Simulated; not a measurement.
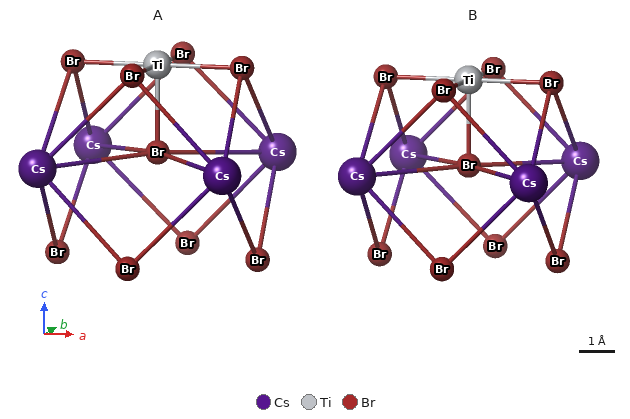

Two geometries of a crystal of Cs$_{2}$TiBr$_{6}$ (a generated structure, set up in Fm-3m), drawn at one scale. One is the start of a relaxation, the other its converged end. A ball-and-stick model of the atoms within 5.0 Å of the atom that moves most (axes of the conventional cell (4 times the calculation's cell)), seen slightly off an axis. Lengths and directions refer to the drawn axes.

Theory: DFT, LDA, plane waves, PAW. Settings: plane-wave cutoff 420 eV; k-point mesh 4 × 4 × 4; occupations fermi dirac; smearing width 0.02 eV; no spin polarisation; cell and atoms relaxed; force threshold 0.005 eV/Å.

Which of the two is the end point?

Structure B is the relaxed one. Over 4 accepted moves (5 points after the start) the energy falls by 63.5 meV per atom. Largest force component: 0.37 eV/Å at the start, 0.0011 eV/Å at the end. Pressure: −2.75 GPa at the start and −0.01 GPa at the end. The SCF was repeated once at an unchanged geometry on a basis and grid sized afresh for the cell, which shifted the energy by 0.8 meV per atom at most. The largest moves relative to the cell, 0.13 Å, are those of Br atoms. Cs and Ti stay in place. Cell: a = b = c 11.077 → 10.305 Å (−7.0 %). Volume −19.5 %. Near-neighbour distances that change, for instance: Br–Cs 3.923 → 3.644 Å, Br–Ti 2.536 → 2.484 Å. Among the angles between lasting bonds that change: Cs–Br–Cs 173.2° → 177.1°. The space group stays Fm-3m (No. 225). The run took 13 s on 4 threads of Arm Neoverse V1 (shared host), peak memory 0.78 GiB.
